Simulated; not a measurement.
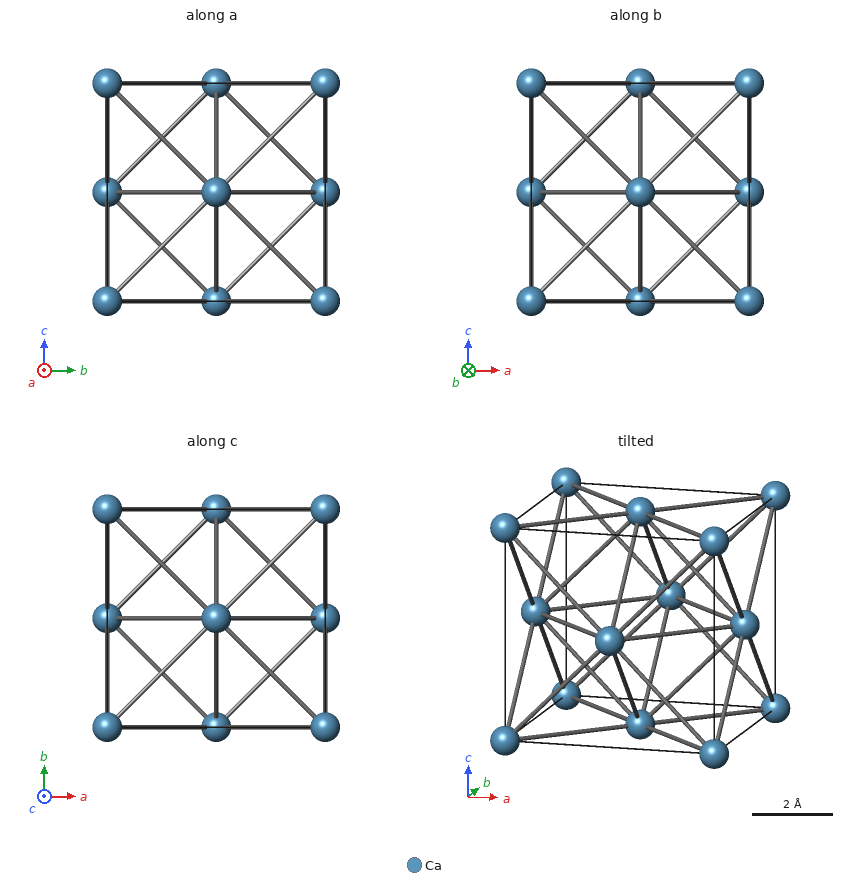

Shown here is a ball-and-stick view of the crystal, taken along the a axis, along the b axis, along the c axis and slightly off an axis. One conventional unit cell is outlined, and atoms on its boundary appear in each equivalent place.

Lattice parameters: a = 5.5119 Å, b = 5.5119 Å, c = 5.5119 Å, α = 90.000°, β = 90.000°, γ = 90.000°.

Write down what is shown as a CIF in P1 with every atom of the cell.

Answer.
```cif
data_structure
_symmetry_space_group_name_H-M 'P 1'
_symmetry_Int_Tables_number 1
_cell_length_a 5.5119
_cell_length_b 5.5119
_cell_length_c 5.5119
_cell_angle_alpha 90.000
_cell_angle_beta 90.000
_cell_angle_gamma 90.000
_cell_volume 167.46
loop_
_atom_site_label
_atom_site_type_symbol
_atom_site_fract_x
_atom_site_fract_y
_atom_site_fract_z
_atom_site_occupancy
Ca1 Ca 0.0000 0.0000 0.0000 1
Ca2 Ca 0.0000 0.5000 0.5000 1
Ca3 Ca 0.5000 0.0000 0.5000 1
Ca4 Ca 0.5000 0.5000 0.0000 1
```

Provenance: the standard structure of this element. The cell was then set to another volume. A calculation with the program used it as input.

Time and hardware: a run of the r2SCAN single point behind this took 2.7 s of wall time on 2 threads (processor not recorded). The program was a development build.
